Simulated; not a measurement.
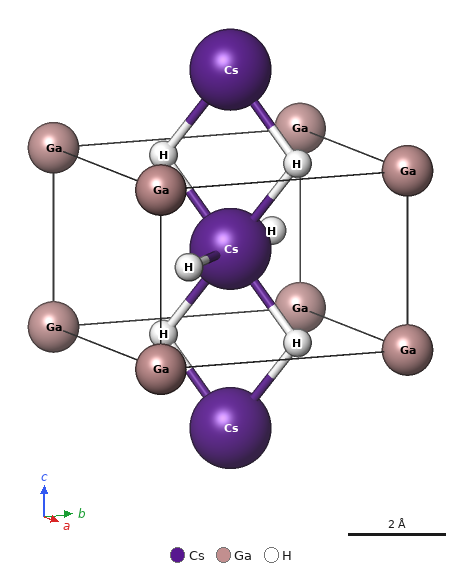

Solid CsGaH₄ (built on the AlSbO4-65 type type), before the relaxation. Style: ball-and-stick. Shown: the cell of the calculation, slightly off an axis.

All numbers below come from DFT, PBEsol, plane waves, PAW.

Input file:
```yaml
crystal:
  lattice:
    - [3.9418143, -4.03821908, 0.0]
    - [3.9418143, 4.03821908, 0.0]
    - [0.0, 0.0, 3.78070415]
  atoms:
    - { symbol: Cs, position: [0.5, 0.5, 0.5] }
    - { symbol: Ga, position: [0.0, 0.0, 0.0] }
    - { symbol: H, position: [0.68922426, 0.68922426, 0.0] }
    - { symbol: H, position: [0.79804821, 0.20195179, 0.5] }
    - { symbol: H, position: [0.20195179, 0.79804821, 0.5] }
    - { symbol: H, position: [0.31077574, 0.31077574, 0.0] }
kpoints:
  mp_grid: { grid: [4, 4, 6] }
hamiltonian:
  xc: pbesol
scf:
  occupations: { method: fermi_dirac, width: 0.03 }
relax:
  f_tol: 0.01
  cell: {}
  max_steps: 120
```

Command:
```bash
dft run input.yaml --threads 2 --pin off --max-ram 2211MiB --backend cpu --events-out ev --progress --plain --runs-dir out
```

What does the optimiser find from here?

Answer. The energy falls by 722 meV per atom in 11 accepted moves (13 points after the start). The largest force component goes from 1.7 to 0.00035 eV/Å. The pressure goes from −3.38 to 0.00 GPa. At 2 points the geometry stayed and the basis and grid were re-selected for the new cell (energy shift of 0.8 meV per atom at most each time). The largest moves relative to the cell, 0.79 Å, are those of H3 and H6. H6 goes along [−1 −1 0]. Ga and Cs stay in place. Cell: a = b 5.643 → 5.516 Å (−2.3 %), c 3.781 → 3.336 Å (−11.8 %), γ 91.4° → 92.3°. Volume −15.7 %. Among the contacts that change: Ga2–H3 2.450 → 1.585 Å, Ga2–H4 2.497 → 1.998 Å, Cs1–H4 2.407 → 2.878 Å, Cs1–Cs1 3.781 → 3.336 Å. New near contacts form: Ga2–H3 (2.45 → 1.58 Å), Ga2–H6 (2.45 → 1.58 Å). Bond angles that change, for instance: H3–Cs1–H6 76.6° → 106.6°, H3–Cs1–H3 103.4° → 73.4°, Cs1–H3–Cs1 103.4° → 73.4°. The space group stays Cmmm (No. 65).

History of the run:

```
step  E − E(0), meV/atom  largest force component, eV/Å  pressure, GPa  volume, Å³/atom                      note
   0                0.00                         1.6807          -3.38           20.060                          
   1             -242.21                         2.0804          -4.83           19.307                          
   2             -458.32                         2.1876          -5.14           18.535                          
   3             -634.85                         1.6022          -3.85           17.725                          
   4             -702.61                         0.5690           0.18           16.903                          
   5             -717.59                         0.1349          -0.08           16.629                          
   6             -720.84                         0.0580           0.61           16.515                          
   7             -722.08                         0.0441           0.25           16.762                          
   8             -722.50                         0.0451           0.09           16.875                          
   9             -722.67                         0.0161          -0.03           16.916                          
  10             -722.67                         0.0005           0.00           16.924                          
  11             -721.84                         0.0002          -0.03           16.924  same geometry, new basis
  12             -721.85                         0.0004           0.00           16.903                          
  13             -721.84                         0.0004           0.00           16.903  same geometry, new basis
```

The structure at the end:

```
CELL_PARAMETERS angstrom
3.82181 -3.97696 0.00000
3.82181 3.97696 0.00000
0.00000 0.00000 3.33634
ATOMIC_POSITIONS crystal
Cs 0.50000 0.50000 0.50000
Ga 0.00000 0.00000 0.00000
H 0.79268 0.79268 0.00000
H 0.86186 0.13814 0.50000
H 0.13814 0.86186 0.50000
H 0.20732 0.20732 0.00000
```

After the run, drawn alike:

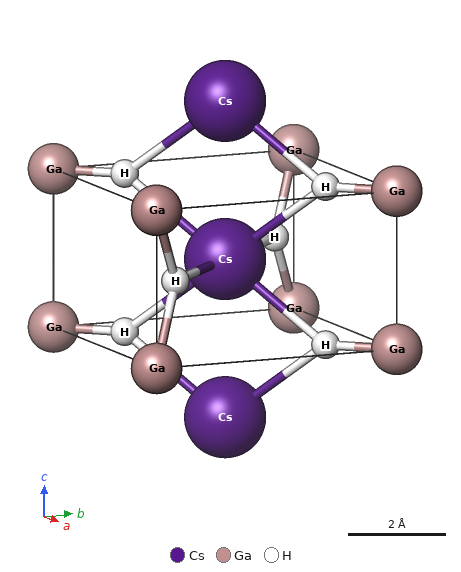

Cost: the PBEsol relaxation behind this (6 atoms in its input) took 16 s (wall time) on 2 threads of Intel Xeon 6975P-C (Granite Rapids), with a peak memory of 0.45 GiB. The host was shared, so the time is rough. The program was a development build.
